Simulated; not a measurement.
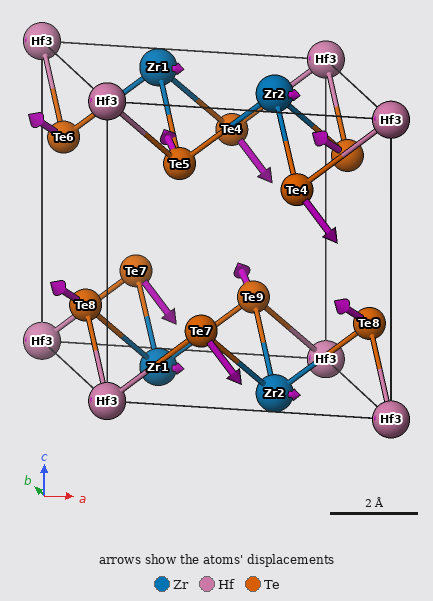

One vibrational mode of solid HfZr2Te6 (a generated structure) at the zone centre. The purple arrows give the relative displacements of the atoms. Style: ball-and-stick. Shown: the cell of the calculation, slightly off an axis.

Level of theory: DFT PBE, scalar-relativistic, plane waves, PAW.

Input file:
```yaml
crystal:
  lattice:
    - [6.8713202777, 0.0, 0.0]
    - [-3.4356601388, 5.950737918, 0.0]
    - [0.0, 0.0, 7.0786423813]
  atoms:
    - { symbol: Zr, position: [0.3333333333, 0.6666666667, 0.0] }
    - { symbol: Zr, position: [0.6666666667, 0.3333333333, 0.0] }
    - { symbol: Hf, position: [0.0, 0.0, 0.0] }
    - { symbol: Te, position: [0.6688416348, 0.0, 0.7462590289] }
    - { symbol: Te, position: [0.3311583652, 0.3311583652, 0.7462590289] }
    - { symbol: Te, position: [0.0, 0.6688416348, 0.7462590289] }
    - { symbol: Te, position: [0.3311583652, 0.0, 0.2537409711] }
    - { symbol: Te, position: [0.0, 0.3311583652, 0.2537409711] }
    - { symbol: Te, position: [0.6688416348, 0.6688416348, 0.2537409711] }
basis:
  ecutwfc: 420
kpoints:
  mp_grid: { grid: [6, 6, 6] }
hamiltonian:
  xc: pbe
scf:
  occupations: { method: fermi_dirac, width: 0.15 }
output:
  eigenvalues: true
phonons:
  method: dfpt
  eigenvectors: true
```

Command:
```bash
dft run input.yaml --threads 4 --pin off --max-ram 8192MiB --backend cpu --events-out ev --progress --plain --runs-dir out
```

The frequencies depend somewhat on the k-mesh and the smearing.

**What mode is this, and where does it lie in the spectrum?**

This is the E_u mode (doubly degenerate; one member of the set is drawn) at 111 cm⁻¹, optical level 7 of 16, counted from below, infrared-active by symmetry. It stretches the shortest Te–Zr bonds (2.92 Å); the kinetic energy is shared as Te 98 %, Zr 2 %. In this calculation the crystal has no gap, so free carriers would screen its infrared response.

Limits of the set-up: without a dispersion correction the spacing of layers or molecules that only dispersion holds together is unreliable.

Run time: the PBE phonon run behind this needed 39 min of wall time on 4 threads of Arm Neoverse V1, with a peak memory of 6.6 GiB. The host was shared, so the time is rough. The program was a development build.
